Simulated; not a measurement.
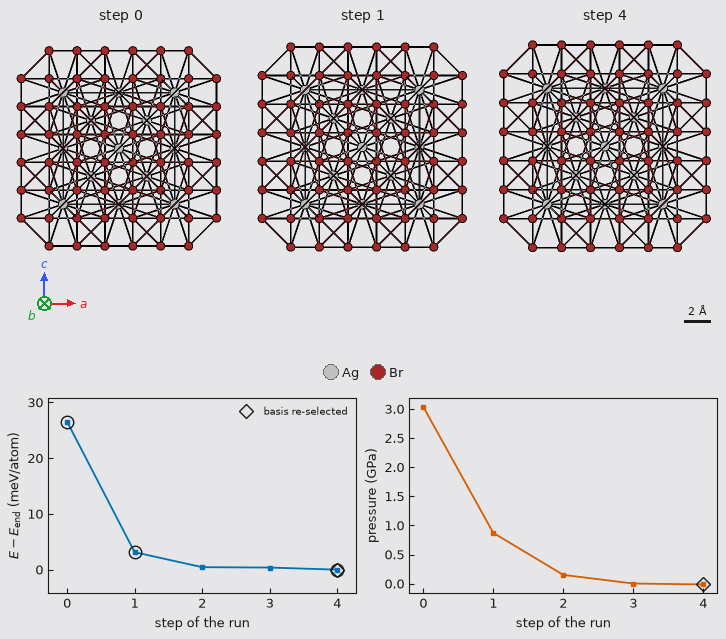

Frames of a relaxation of crystalline AgBr₂ (built on the cubic Laves (C15)_227 type), marked on the history of the run. The picture is a ball-and-stick view of the conventional cell (4 times the calculation's cell), seen along the b axis. Lengths and directions refer to the drawn axes.

Case: cubic Laves (C15) type (Fd-3m, No. 227).

Computed with an electronic-structure code, DFT PBE, scalar-relativistic, plane waves, PAW.

Input file:
```yaml
crystal:
  lattice:
    - [0.0, 4.3006104715, 4.3006104715]
    - [4.3006104715, 0.0, 4.3006104715]
    - [4.3006104715, 4.3006104715, 0.0]
  atoms:
    - { symbol: Ag, position: [0.0, 0.0, 0.0] }
    - { symbol: Ag, position: [0.25, 0.25, 0.25] }
    - { symbol: Br, position: [0.625, 0.625, 0.625] }
    - { symbol: Br, position: [0.125, 0.625, 0.625] }
    - { symbol: Br, position: [0.625, 0.625, 0.125] }
    - { symbol: Br, position: [0.625, 0.125, 0.625] }
basis:
  ecutwfc: 420
kpoints:
  mp_grid: { grid: [8, 8, 8] }
hamiltonian:
  xc: pbe
scf:
  occupations: { method: gaussian, width: 0.1 }
output:
  forces: true
  stress: true
  eigenvalues: true
relax:
  adjacent_minimum: "off"
  f_tol: 0.01
  max_steps: 80
  cell: { stress_tol: 0.05 }
```

Run as
```bash
dft run input.yaml --threads 1 --pin off --max-ram 2560MiB --backend cpu --events-out ev --progress --plain --runs-dir out
```

### What happens along the run?

The atoms keep their places relative to the cell (all moves are under 0.005 Å). The drawn cell changes as follows: a = b = c 8.601 → 8.928 Å (+3.8 %); the volume changes by +11.8 %. Among the contacts that change: Ag1–Br3 3.566 → 3.701 Å, Br3–Br4 3.041 → 3.156 Å. The space group stays Fd-3m (No. 227). After 3 accepted moves (4 points after the start) the energy has fallen by 26.6 meV per atom. All forces vanish by symmetry, so only the cell relaxes. The pressure goes from 3.04 to −0.01 GPa. At 1 point the geometry stayed and the basis and grid were re-selected for the new cell (energy shift of 0.4 meV per atom at most each time). Energy changes below include the shifts from bases selected anew. From step 0 to 1: volume +7.6 %, energy −23.4 meV per atom. From step 1 to 4: volume +3.9 %, energy −3.1 meV per atom.

```
step  E − E(0), meV/atom  pressure, GPa  volume, Å³/atom                      note
   0                0.00           3.04           26.514                          
   1              -23.42           0.87           28.537                          
   2              -26.11           0.15           29.443                          
   3              -26.18           0.00           29.651                          
   4              -26.55          -0.01           29.651  same geometry, new basis
```

Time and hardware: the PBE cell relaxation behind this (6 atoms in its input) took 59 s (wall time) on one thread of Arm Neoverse V1, with a peak memory of 0.49 GiB. The host was shared with other jobs. The program was a development build.
